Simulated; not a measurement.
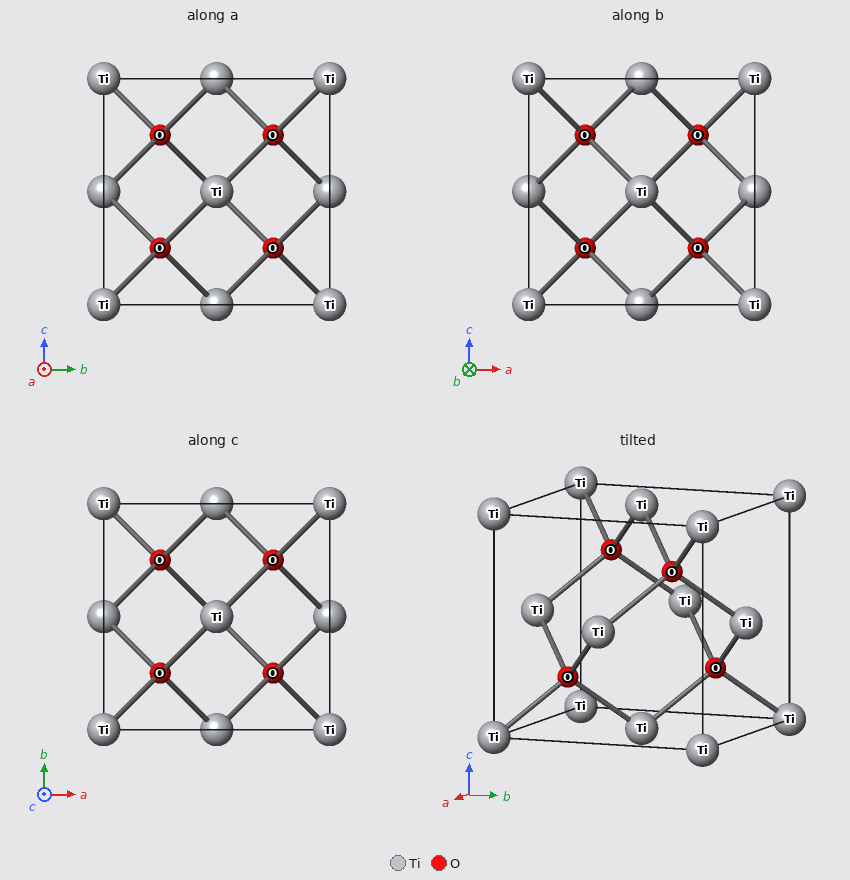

Structure drawing (ball-and-stick), viewed along the a axis, along the b axis, along the c axis and slightly off an axis. Lines trace the edges of the conventional unit cell.

Lattice parameters: a = 4.809 Å, b = 4.809 Å, c = 4.809 Å, α = 90.00°, β = 90.00°, γ = 90.00°.

**Transcribe the picture into a table of Wyckoff sites.**

Space group F-43m (No. 216).
```json
{"atom": "Ti", "site": "4a", "x": "0.0000", "y": "0.0000", "z": "0.0000"}
{"atom": "O", "site": "4d", "x": "0.2500", "y": "0.2500", "z": "0.7500"}
```

The cell started as a structure type filled with these elements by a generator (whether the compound takes this form wasn't checked). Earlier steps of the study, as a rule a relaxation of our own, may have changed the cell and positions, so they can lie some per cent off the listed ones. It was run through an electronic-structure code as a DFT input.

Cost: the PBE+U single point behind this (4 atoms in its input) took 41 s (wall time) on 2 threads of Arm Neoverse V1, with a peak memory of 0.57 GiB. The host was shared with other jobs. The program was a development build.
